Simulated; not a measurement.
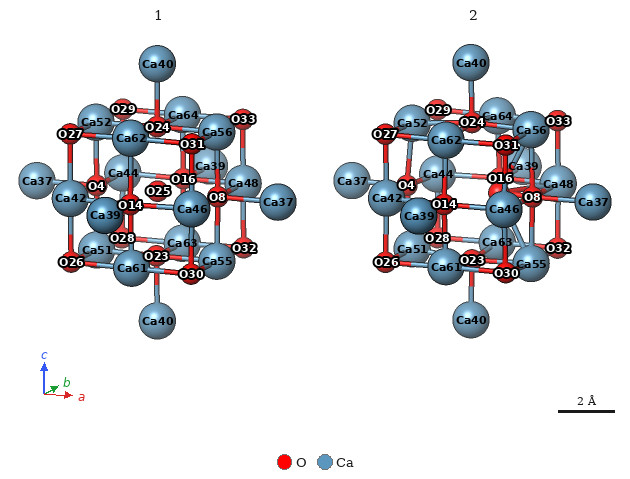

Two geometries of a defect cell of composition O$_{33}$Ca$_{31}$ (cell charge +2), drawn at one scale. One is the start of a relaxation, the other its converged end. The picture is a ball-and-stick view of the atoms within 5.0 Å of the atom that moves most (axes of the cell of the calculation (origin shifted)), seen slightly off an axis.

These are results of DFT, PBEsol, PAW, plane waves, not measurements. Set-up: plane-wave cutoff 420 eV; k-point mesh 1 × 1 × 1; mesh shifted by (0.25, 0.25, 0.25); collinear spin; atoms relaxed in a fixed cell; force threshold 0.03 eV/Å; at most 80 steps.

Question: Which of the two is the end point?

Answer: Structure 2 is the relaxed one. Over 11 geometry steps the energy falls by 2.751 eV per cell of the calculation. Largest force component: 0.73 eV/Å at the start, 0.0084 eV/Å at the end. O25 moves most: 1.03 Å along +a. Largest moves by element: O 1.03 Å, Ca 0.11 Å. The lattice vectors keep their values. Among the contacts that change: O8–O25 2.376 → 1.345 Å, O25–Ca56 3.354 → 2.765 Å, O25–Ca46 3.379 → 2.810 Å, O25–Ca48 3.347 → 2.777 Å. New near contacts form, among them: O25–Ca46 (3.38 → 2.81 Å), O25–Ca48 (3.35 → 2.78 Å), O25–Ca56 (3.35 → 2.76 Å), O8–O25 (2.38 → 1.35 Å). Among the angles between lasting bonds that change: Ca42–O4–Ca44 179.9° → 169.8°, Ca62–O24–Ca64 179.1° → 170.0°, Ca63–O16–Ca64 177.4° → 170.0°. The program noted that the starting moments weren't kept. The run took 22 s on 1 × NVIDIA GB300 Max-Q with 8 threads of Arm Neoverse-V2, peak memory 1.9 GiB.

Limits of the set-up: the cell is charged, on a uniform background, and energies carry no finite-size correction.
